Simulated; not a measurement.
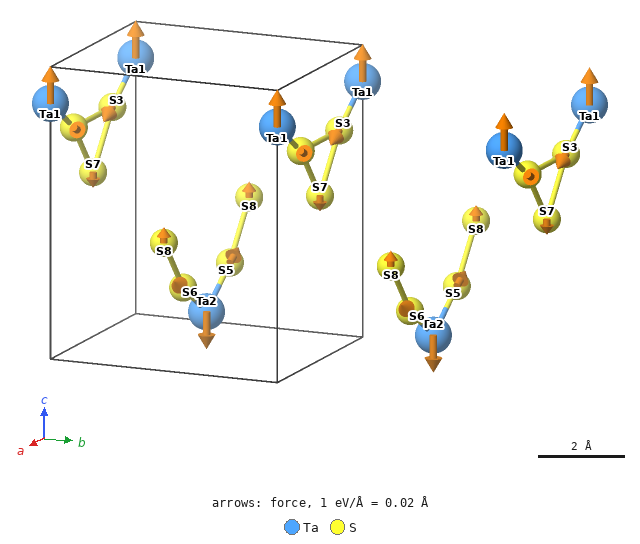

Starting geometry of solid TaS3 (built on the random type) (coarse preliminary run) with the computed forces as orange arrows. The picture is a ball-and-stick view of the cell of the calculation, repeated 1 × 2 × 1 with one cell outlined, seen slightly off an axis.

Case: random cell with space group Pmmn (No. 59).

All numbers below come from DFT PBE, scalar-relativistic, plane waves, PAW. (plane-wave cutoff 420 eV; k-point mesh 4 × 4 × 4; occupations gaussian; smearing width 0.1 eV; no spin polarisation; cell and atoms relaxed; force threshold 0.04 eV/Å; at most 70 steps)

What follows when this structure is relaxed?

It isn't relaxed: the largest force vector, on Ta atoms, is 45.22 eV/Å. The final displacements follow the starting forces only in part (cosine between the two patterns 0.48). After 17 accepted moves (19 points after the start) the energy has fallen by 52.136 eV per cell of the calculation. The largest force component goes from 45 to 0.024 eV/Å. The pressure goes from 96.01 to −0.05 GPa. At 2 points the geometry stayed and the basis and grid were re-selected for the new cell (energy shift of 55.9 meV per cell of the calculation at most each time). The largest moves relative to the cell, 1.52 Å, are those of Ta atoms. Largest moves by element: Ta 1.52 Å, S 0.68 Å. The drawn cell changes as follows: a 4.949 → 5.933 Å (+19.9 %), b 5.799 → 3.258 Å (−43.8 %), c 7.031 → 8.787 Å (+25.0 %); the volume changes by −15.8 %. Near-neighbour distances that change, for instance: Ta–Ta 5.799 → 3.258 Å, S–Ta 4.074 → 2.448 Å, S–S 1.732 → 3.311 Å, S–Ta 1.619 → 2.468 Å. New near contacts form: S–Ta (4.07 → 2.45 Å). Near contacts open: S–S (1.73 → 3.31 Å). Bond angles that change, for instance: S–Ta–S 114.1° → 75.4°. The space group stays Pmmn (No. 59).

Time and hardware: the PBE cell relaxation behind this (8 atoms in its input) took 4.5 min (wall time) on one thread of Arm Neoverse V2, with a peak memory of 0.5 GiB. Command: `dft run input.yaml --threads 1 --pin off --max-ram 2560MiB --backend cpu --events-out ev --progress --plain --runs-dir out`. The host was shared, and the program was a development build.
